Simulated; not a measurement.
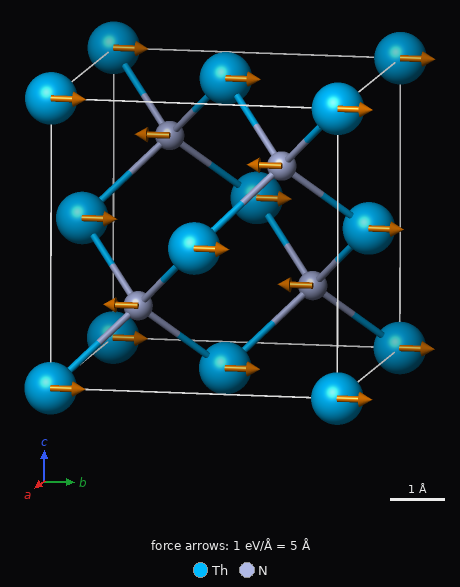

A changed version of a crystal of ThN (built on the zincblende type), with the computed forces as orange arrows. Besides, the cell is strained by +1.0 % along [1 0 −1], −1.0 % along [1 0 1], none along the third axis (volume 0.0 %). The picture is a ball-and-stick view of the conventional cell (4 times the calculation's cell), seen slightly off an axis. Lengths and directions refer to the drawn axes.

Computed with an electronic-structure code, DFT LDA, scalar-relativistic, plane waves, PAW. Set-up: plane-wave cutoff 420 eV; k-point mesh 10 × 10 × 10; occupations gaussian; smearing width 0.05 eV; no spin polarisation.

Q: Describe the distortion and the response.

A: The atoms keep their fractional coordinates. No relaxation follows. Among the bonded contacts that change: N–Th 2.365 → 2.349 to 2.381 Å. The space group (tolerance 0.01 Å) goes from F-43m (No. 216) to Imm2 (No. 44). It costs 1.5 meV per atom. Pressure: 0.0 GPa before, 0.0 GPa after. The principal stresses (compression positive) are 1.3 GPa along [1 0 1], −1.2 GPa along [1 0 −1], none along the third axis. The largest forces, 0.13 eV/Å, act on Th and N; on the N atom it points along −b.

Of two timed runs behind this (LDA single point; inputs of 2 atoms), the shorter needed 1.6 s of wall time and the longer 4.2 s, on 4 threads of Arm Neoverse N1. Launch command: `dft run input.yaml --threads 4 --pin off --max-ram 4096MiB --backend cpu --events-out ev --progress --plain --runs-dir out`. The hosts were shared, and the program was a development build.
